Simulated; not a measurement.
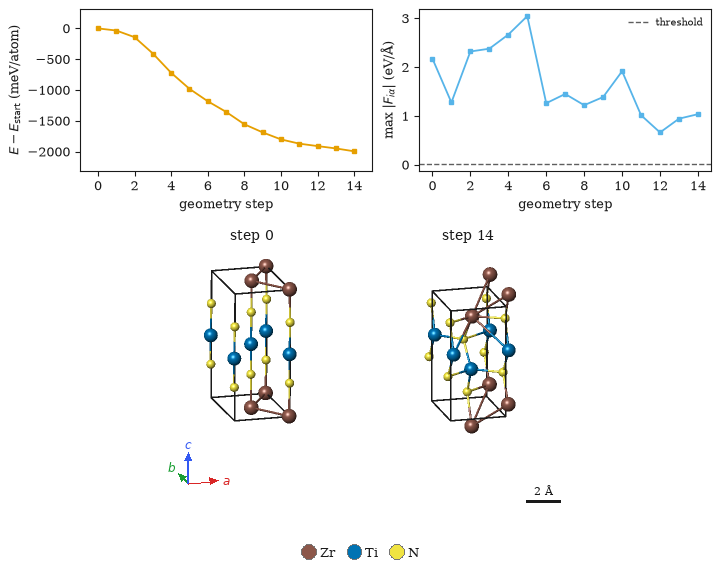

First and last geometry of a relaxation of solid ZrTiN2 (a generated structure, set up in P1) (coarse preliminary run), with the history of the run. The picture is a ball-and-stick view of the cell of the calculation, seen slightly off an axis.

Computed with an electronic-structure code, DFT PBE, scalar-relativistic, plane waves, PAW. Settings: plane-wave cutoff 420 eV; k-point mesh 6 × 4 × 4; occupations gaussian; smearing width 0.2 eV; no spin polarisation; cell and atoms relaxed; force threshold 0.025 eV/Å; at most 60 steps.

> Did the run converge, and what did it change?

The run was cut off at its time limit before the relaxation converged, so the last structure is only a point on the way. The largest move relative to the cell is that of a Zr atom, 1.10 Å along [0 −1 −1]. By element the largest moves are Zr 1.10 Å, N 1.09 Å, Ti 0.97 Å. Cell: a 3.417 → 3.405 Å (−0.4 %), b 5.977 → 4.882 Å (−18.3 %), c 7.857 → 6.786 Å (−13.6 %), α 91.0° → 89.7°, β 89.0° → 88.8°, γ 89.5° → 89.0°. Volume −29.7 %. Near-neighbour distances that change, for instance: N–Ti 4.041 → 2.011 Å, Ti–Zr 5.256 → 3.280 Å, N–Zr 4.023 → 2.120 Å, Ti–Zr 5.145 → 3.245 Å. New near contacts form: N–Ti (3.78 → 2.01 Å), N–Ti (3.85 → 2.03 Å), N–Ti (3.99 → 2.47 Å), N–Ti (4.04 → 2.01 Å). Among the angles between lasting bonds that change: Zr–N–Ti 177.6° → 105.0°, Zr–N–Ti 176.5° → 105.5°, N–Ti–N 175.3° → 108.0°. The space group stays P1 (No. 1). After 14 geometry steps the energy has fallen by 1994 meV per atom. The largest force component goes from 2.2 to 1 eV/Å. The pressure goes from −3.22 to −2.30 GPa.

The PBE cell relaxation behind this (8 atoms in its input) was stopped at its time limit after 9.7 min of wall time on one thread of Intel Xeon Platinum 8259CL (Skylake/Cascade Lake), with a peak memory of 0.66 GiB. The command was `dft run input.yaml --threads 1 --pin off --max-ram 2560MiB --backend cpu --events-out ev --progress --plain --runs-dir out`. The host was shared with other jobs. The program was a development build.
